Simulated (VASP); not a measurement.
System: MgTe, space group P2_1 (No. 4), 4 atoms in the cell, wurtzite type, shear (xy) strain −0.5%.

```yaml
crystal:
  lattice:
    - [4.57764, -0.01144, 0.00000]
    - [-2.29873, 3.97007, 0.00000]
    - [0.00000, 0.00000, 7.45509]
  atoms:
    - { symbol: Mg, position: [0.33320, 0.66666, 0.99939] }
    - { symbol: Mg, position: [0.66680, 0.33334, 0.49939] }
    - { symbol: Te, position: [0.33464, 0.66668, 0.37561] }
    - { symbol: Te, position: [0.66536, 0.33332, 0.87561] }
```

Method: DFT, PBE, plane waves, PAW, 6×6×4 k mesh, 520 eV cutoff, Fermi-Dirac smearing of 0.02 eV (VASP 6.6.1).

Predict the main features of the density of states.

There is a gap; over the k points computed it is 2.45 eV (direct among those points). The upper group of valence states starts about 3.2 eV under the valence-band top, with a gap beneath it; it holds about 12 electrons a cell.

Spin-orbit coupling is left out, which matters for Te.

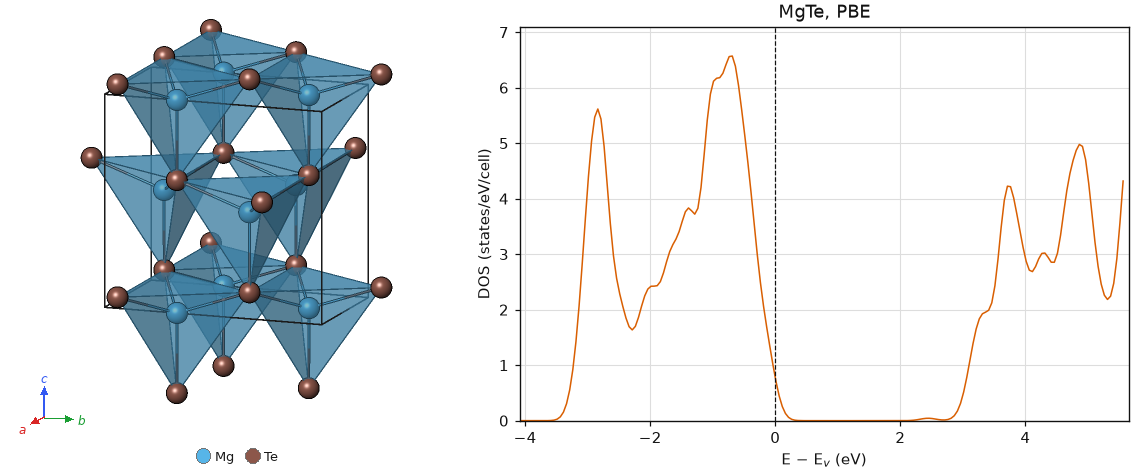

Density of states, beside the structure. Energies are counted from the top of the valence band. The curve is built from the levels of the k mesh with Gaussians 0.3 eV wide, which also blur the band edges.

Time and hardware: the PBE single point behind this (4 atoms in its input) took 1.9 min of wall time on one MPI rank of Intel Xeon Platinum 8488C. Launch command: `mpirun -np 1 vasp_std`. The host was shared, so the time is rough.
